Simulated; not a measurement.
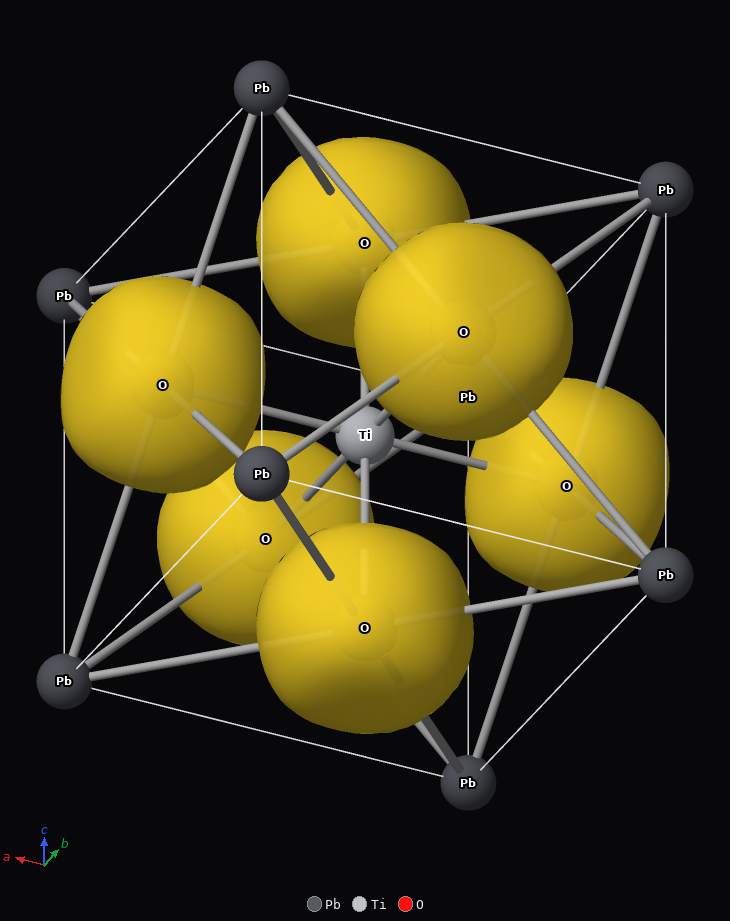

The picture shows: TiPbO3. Isosurface of the ELF at 0.6 (yellow), seen at an oblique angle. Only the valence region is drawn (cores and ρ < 0.01 e/Å³ removed). Sticks mark near contacts.

Space group Pm-3m; started from the cubic perovskite prototype, which need not be the ambient phase; computed without spin polarisation.

All numbers below come from DFT, r2SCAN, plane waves, PAW.

In a PAW calculation such maps are meaningful between the atoms, not at the nuclei.

> What do the ELF domains correspond to?

The surface consists of three regions wrapped around O (the valence shell of each), counted in one cell of 5 atoms. Any copies at cell faces, edges or corners count once.

Values along some short contacts:
Ti–O (1.97 Å): the ELF peaks at about 0.85 in the valence shell of O, 0.6 Å from its nucleus, and is about 0.20 at the midpoint; no localised pair shows between them. Pb–O (2.78 Å): the ELF is about 0.10 at the midpoint (no localised pair shows between them).

> Does the calculation make it a metal, or give it a gap?

It is gapped, with a Kohn–Sham gap of 1.9 eV on the k-point mesh, an upper bound to the gap of this method.

The r2SCAN single point behind this (5 atoms in its input) took 2.8 s (wall time) on 2 threads of AMD EPYC 7R13 (Zen 3), with a peak memory of 0.7 GiB. The command was `dft run input.yaml --threads 2 --pin off --max-ram 20275MiB --backend cpu --events-out ev --progress --plain --runs-dir out`. The host was shared, so the time is rough. The program was a development build.
